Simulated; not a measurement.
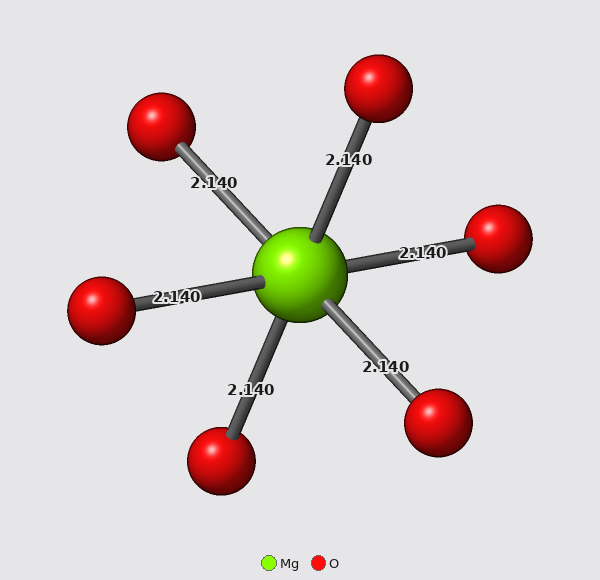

The surroundings of site Mg1 (at 0.000, 0.000, 0.000) in MgO (P6_3/mmc, No. 194), with bond lengths in Å.

Origin of the cell: the geometry relaxed with DFT, PBE, plane waves, PAW; the starting structure was generated, so it need not be a known form of this composition.

```xyz
4
Lattice="2.9581 0.0000 0.0000 -1.4790 2.5618 0.0000 0.0000 0.0000 5.1567" Properties=species:S:1:pos:R:3 pbc="T T T"
Mg    0.0000    0.0000    0.0000
Mg    0.0000    0.0000    2.5783
O     0.0000    1.7078    1.2892
O     1.4790    0.8539    3.8675
```

Bond valence s = exp((R0 − d)/b), R0 fitted to published crystal structures with b = 0.37 Å; R0 in Å: Mg2+–O 1.677.

Q: Calculate the bond-valence sum of Mg1 from the bonds drawn.

A: 6 × 0.286 = 1.72 v.u., against a formal valence of 2: underbonded (bonds long for this ion) by 0.28.

Q: And over the whole structure?

A:
```json
{"site": "Mg1", "x, y, z": "0.000, 0.000, 0.000", "formal valence": "+2", "bond-valence sum": "1.76", "difference": "-0.24"}
{"site": "O1", "x, y, z": "0.333, 0.667, 0.250", "formal valence": "−2", "bond-valence sum": "1.76", "difference": "-0.24"}
```

These sums include all anions within 5 Å. The global instability index (root mean square of the differences over all atoms) is 0.24 v.u.: above 0.2, which by the usual rule of thumb marks a strained structure. Cells relaxed with PBE tend to have slightly long bonds, which lowers the sums.

Cost: the PBE relaxation behind this (4 atoms in its input) took 12 s of wall time on 2 threads of Intel Xeon Platinum 8488C (Sapphire Rapids). Launch command: `dft run input.yaml --threads 2 --pin off --max-ram 2211MiB --backend cpu --events-out ev --progress --plain --runs-dir out`. The host was shared with other jobs. The program was a development build.
